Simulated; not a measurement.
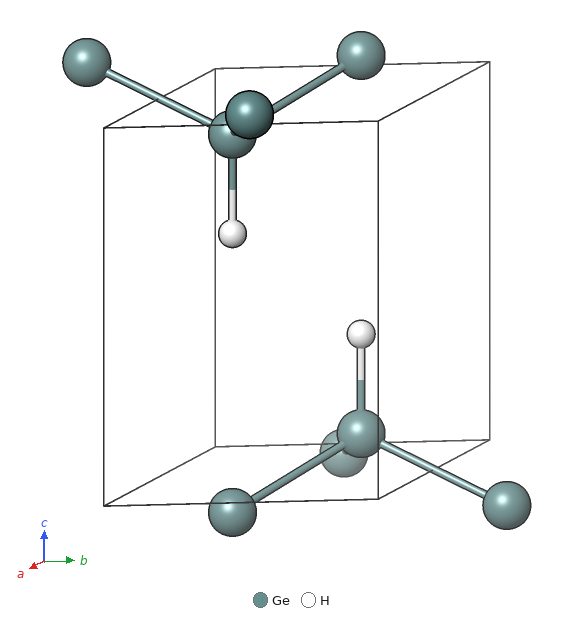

We look at a ball-and-stick model of the crystal slightly off an axis. One conventional unit cell is framed, with atoms on its boundary repeated. Neighbours across the faces are drawn wherever a bond reaches them. Cell: a = 3.95 Å, b = 3.95 Å, c = 5.57 Å, α = 90.00°, β = 90.00°, γ = 120.00°.

The picture shows a generated cell, made by putting these elements into a known structure type (the compound may or may not exist in this form); the geometry isn't optimised. A calculation with the program used it as input.

Question: What structure is drawn here?

Answer: Chemical formula GeH. Space group P-3m1 (No. 164), lattice primitive hexagonal. Cell content: 2 Ge, 2 H, that is 2 formula units. Ge sits among three Ge and one H in a distorted tetrahedral arrangement (about 2.4 Å to Ge, 1.5 Å to H). The neighbours of H is one Ge at about 1.5 Å. The bonds build GeH layers parallel to (001).

Method used: unnamed code, DFT, PAW plane waves, r2SCAN. It ran with a plane-wave cutoff of 500 eV, k-point mesh 8×8×5, cold smearing of 0.082 eV, no spin polarisation.

Question: What is the electronic character?

Answer: A semiconductor at this level, with a gap of 1.71 eV on the k-mesh.

Question: What charge does Bader's analysis assign to each element?

Answer: Ge +0.32 e; H -0.32 e.

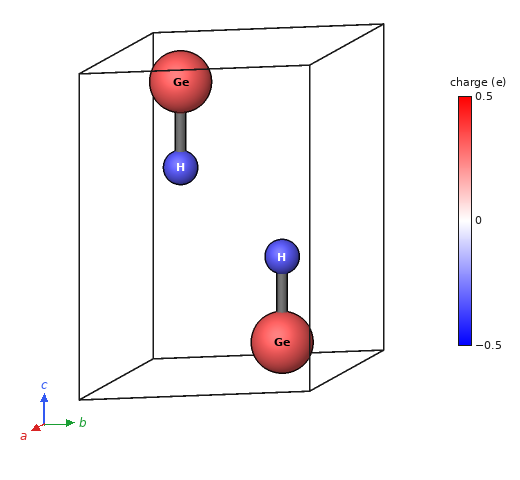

The atoms coloured by those charges. The run's cell of 4 atoms is drawn.

Question: Are forces and stress small enough to call this relaxed?

Answer: No. The largest force is 1.78 eV/Å, on Ge. The pressure is 2.9 GPa, so the cell would expand. The stress isn't hydrostatic: its largest component is 6.8 GPa in size.

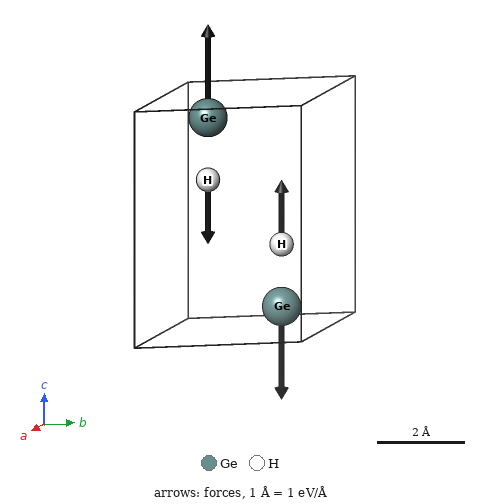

The forces as arrows. The run's cell of 4 atoms is drawn.

Timing: the run behind this (4 atoms in its input) took 71 s of wall time on one thread (processor not recorded). The program was a development build.
